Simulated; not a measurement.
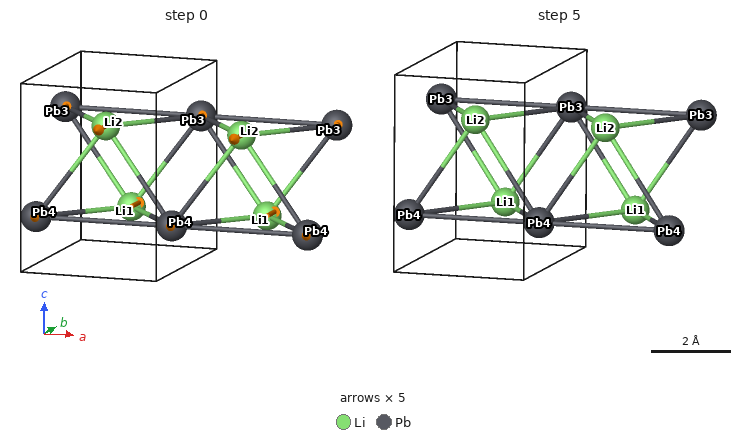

The structure of crystalline LiPb (a generated structure, set up in P2/c) (coarse preliminary run) before (left) and after (right) a relaxation, at one scale. The orange arrows give the displacements (the part carried along by the change of the cell is left out), magnified 5 times.

The picture is a ball-and-stick view of the cell of the calculation, repeated 2 × 1 × 1 with one cell outlined, seen slightly off an axis.

Level of theory: DFT PBE, scalar-relativistic, plane waves, PAW. Set-up: plane-wave cutoff 420 eV; k-point mesh 6 × 4 × 4; occupations gaussian; smearing width 0.1 eV; no spin polarisation; cell and atoms relaxed; force threshold 0.04 eV/Å; at most 70 steps.

### Summarise the run.

The largest moves relative to the cell, 0.17 Å, are those of Li1 and Li2. Li2 goes along −b. Largest moves by element: Li 0.17 Å, Pb 0.06 Å. Cell: a 3.620 → 3.467 Å (−4.2 %), b 5.045 → 5.191 Å (+2.9 %), c 4.861 → 5.088 Å (+4.7 %), β 90.8° → 90.0°. Volume +3.2 %. Some distances before and after: Li1–Pb4 2.923 → 3.116 Å, Li1–Pb4 (another image) 3.292 → 3.126 Å, Pb3–Pb3 3.620 → 3.467 Å, Li1–Pb3 3.015 → 3.078 Å. The space group (tolerance 0.01 Å) goes from P2/c (No. 13) to Pmma (No. 51). The energy falls by 40.6 meV per atom in 4 accepted moves (5 points after the start). The largest force component goes from 0.49 to 0.0033 eV/Å. The pressure goes from 1.32 to 0.00 GPa. The SCF was repeated once at an unchanged geometry on a basis and grid sized afresh for the cell, which shifted the energy by 0.1 meV per atom at most. Cost: 33 s on 1 thread of Arm Neoverse V1, on a shared host, peak memory 0.38 GiB.
